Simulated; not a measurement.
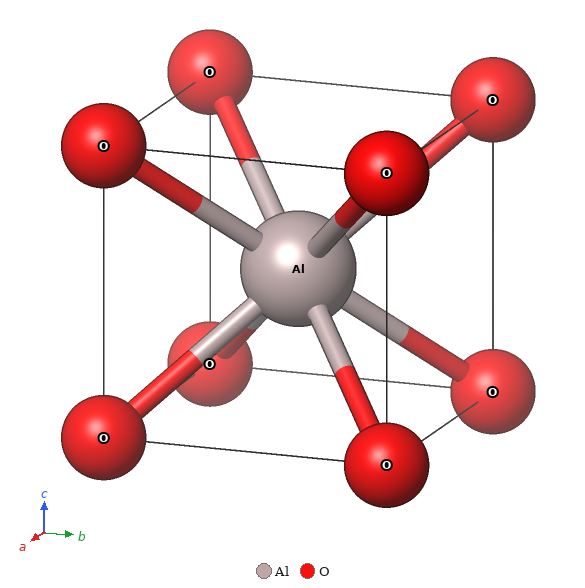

Ball-and-stick representation of a periodic structure, projected slightly off an axis. Atoms at the boundary of the conventional unit cell (the box) are drawn once for each face, edge or corner they touch. Cell: a = 2.77 Å, b = 2.77 Å, c = 2.77 Å, α = 90.00°, β = 90.00°, γ = 90.00°.

Origin of the cell: a random cell made by a generator, so it need not be a real form of the compound. Earlier steps of the study may have refined or changed the cell and positions. The program was used for an electronic-structure calculation on it.

Question: Characterise what is shown.

Answer: The material is AlO. Its lattice is primitive cubic, its space group Pm-3m (No. 221). Among the common structure types it is caesium chloride (CsCl, B2) type. Atoms per cell: 2 (1 Al, 1 O). Coordination numbers (contacts within bonding distance): Al 8 and O 8.

Run with DFT PBE, scalar-relativistic, plane waves, PAW and these settings: 420 eV cutoff, a 20×20×20 k-point grid, Gaussian smearing of 0.1 eV, no spin polarisation.

Question: Classify it as metallic or gapped, with the value.

Answer: No gap: in this calculation bands cross the Fermi level.

Question: What does a Bader analysis give?

Answer: Al +1.61 e; O -1.61 e.

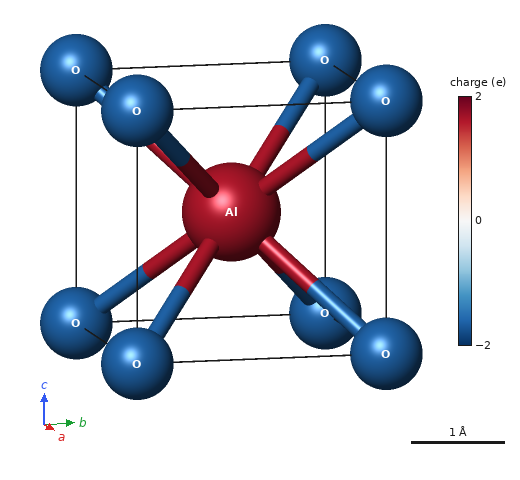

The atoms coloured by those charges. The run's cell of 2 atoms is drawn.

Question: Does this geometry sit at a stationary point of the energy?

Answer: Yes. All forces vanish to within 0.01 eV/Å. The pressure is 0.0 GPa, close to zero.

Time and hardware: the PBE single point behind this (2 atoms in its input) took 21 s (wall time) on one thread of Intel Xeon Platinum 8223CL (Skylake/Cascade Lake), with a peak memory of 0.4 GiB. The command was `dft run input.yaml --threads 1 --pin off --max-ram 2048MiB --backend cpu --events-out ev --progress --plain --runs-dir out`. The host was shared, so the time is rough. The program was a development build.
